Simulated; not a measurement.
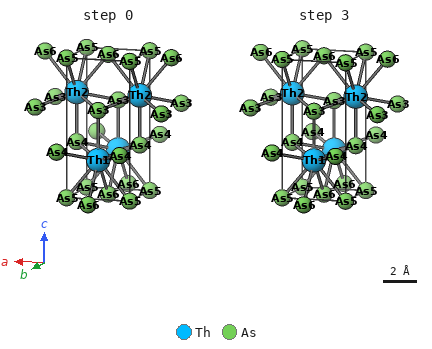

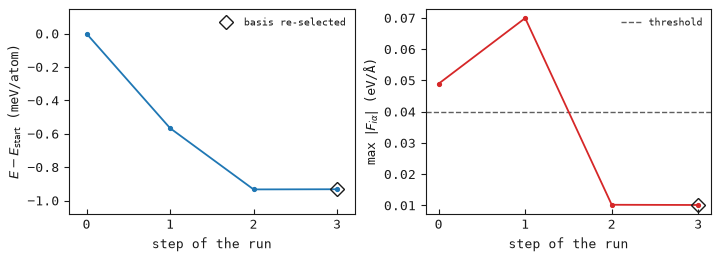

First and last geometry of a relaxation of a crystal of ThAs₂ (built on the UAs2 type) (coarse preliminary run), with the history of the run. A ball-and-stick model of the cell of the calculation, seen from a free direction.

Case: volume 24.251 Å^3/atom.

Computed with DFT PBE, scalar-relativistic, plane waves, PAW. Settings: plane-wave cutoff 420 eV; k-point mesh 4 × 4 × 4; occupations gaussian; smearing width 0.05 eV; no spin polarisation; cell relaxed at fixed volume; force threshold 0.04 eV/Å; at most 40 steps.

Q: Read the history and describe the run.

A: It converged. The largest moves relative to the cell, 0.009 Å, are those of As3 and As4. As4 goes along −c. By element the largest moves are As 0.009 Å, Th 0.006 Å. The drawn cell changes at constant volume: a = b 4.081 → 4.102 Å (+0.5 %), c 8.735 → 8.646 Å (−1.0 %). Among the contacts that change: Th1–As3 3.097 → 3.070 Å, Th1–As4 2.973 → 2.983 Å, Th1–As5 3.197 → 3.189 Å. The space group stays P4/nmm (No. 129). The energy falls by 0.9 meV per atom in 2 accepted moves (3 points after the start). Largest force component: 0.049 eV/Å at the start, 0.01 eV/Å at the end. Pressure: 0.03 GPa at the start and −0.22 GPa at the end. At 1 point the geometry stayed and the basis and grid were re-selected for the new cell (energy shift of less than 0.05 meV per atom at most each time). The run took 3.7 s on 8 threads of AMD EPYC 9B14 (Zen 4) (shared host), peak memory 0.82 GiB.

Limits of the set-up: the k-point mesh is coarse for a cell with partly filled bands.
